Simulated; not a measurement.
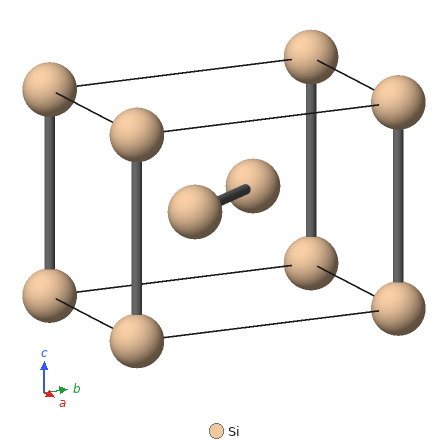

System: Si, space group P6/mmm (No. 191). The picture shows the conventional cell.

Structure:
```xyz
3
Lattice="4.4892 0.0000 0.0000 -2.2446 3.8877 0.0000 0.0000 0.0000 2.5702" Properties=species:S:1:pos:R:3 pbc="T T T"
Si    4.4892    0.0000    0.0000
Si    0.0000    2.5918    1.2851
Si    2.2446    1.2959    1.2851
```

Calculation: plane-wave DFT, scalar-relativistic PAW made under PBE with cores redone for the functional, no dispersion; the given relaxed cell is scaled uniformly, energy at zero smearing counts from the unscaled cell, pressure at the given Fermi-Dirac smearing is positive in compression. Level: revPBE, no spin polarisation.

wave cutoff 420 eV; smearing width 0.1 eV; k mesh 9×9×14.

V(given) is 14.95 Å³/atom.

What does the calculation give for the energy change per atom and pressure against V/V(given)? The V/V(given) takes the values 0.88, 0.92, 0.96, 1.00, 1.04, 1.08, 1.12.

A third-order Birch–Murnaghan fit gives V0 = 14.93 Å³/atom, B0 = 92.9 GPa and B′ = 4.4. The energy change per atom is 76.98 meV at V/V(given) 0.88 and 51.82 meV at 1.12; the lowest computed point is at V/V(given) 1.00 (0.00 meV), in a single well. The pressure falls from 15.59 GPa at V/V(given) 0.88 to −8.16 GPa at 1.12, and changes sign near 1.00.

```csv
V/V(given),energy change per atom (meV),pressure (GPa)
0.88,76.98,15.59
0.92,31.23,9.17
0.96,7.03,4.03
1.00,0.00,-0.09
1.04,6.85,-3.41
1.08,24.88,-6.07
1.12,51.82,-8.16
```

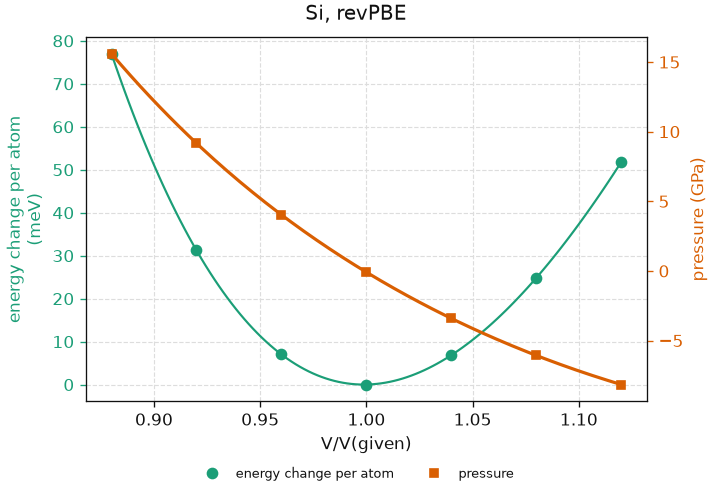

Time and hardware: 7 timed runs behind this (revPBE equation of state; inputs of 3 atoms) took 1.1 to 1.6 s of wall time each (median 1.4 s), on 2 threads (processor not recorded). The program was a development build.
